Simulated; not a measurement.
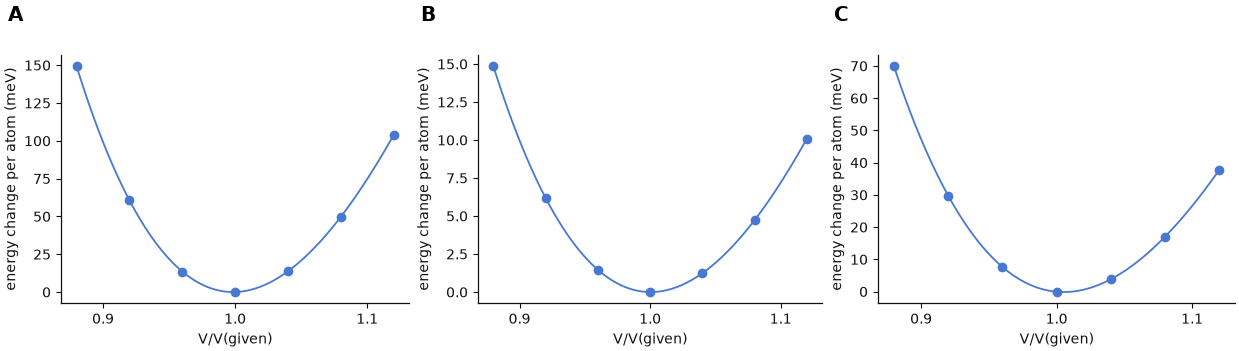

Each panel shows the energy change per atom against V/V(given) for one of these solids: Cr, P6_3/mmc (No. 194), 12.1 Å³/atom; Na, P6/mmm (No. 191), 39.6 Å³/atom; Pb, Im-3m (No. 229), 32.8 Å³/atom.

How it was computed, with an electronic-structure code: plane-wave DFT, scalar-relativistic PAW made under PBE with cores redone for the functional, no dispersion; the given relaxed cell is scaled uniformly, energy at zero smearing counts from the unscaled cell, pressure at the given Fermi-Dirac smearing is positive in compression. Level: revPBE, no spin polarisation.

Q: Match the panels to the solids.

A: A is Cr (energy change per atom from 0 meV to 149 meV, V0 12.1 Å³/atom, B0 226 GPa); B is Na (energy change per atom from 0.00 meV to 14.84 meV, V0 39.65 Å³/atom, B0 6.8 GPa); C is Pb (energy change per atom from 0.00 meV to 69.84 meV, V0 33.01 Å³/atom, B0 34.3 GPa).

For Cr, limits of the calculation: held non-magnetic: a magnetic state may lie lower.

Timing: 21 timed runs behind this (revPBE equation of state) took 0.86 to 3.1 s of wall time each (median 2.1 s), on 2 threads of Arm Neoverse V1 (where recorded). Some hosts were shared with other jobs. The program was a development build.
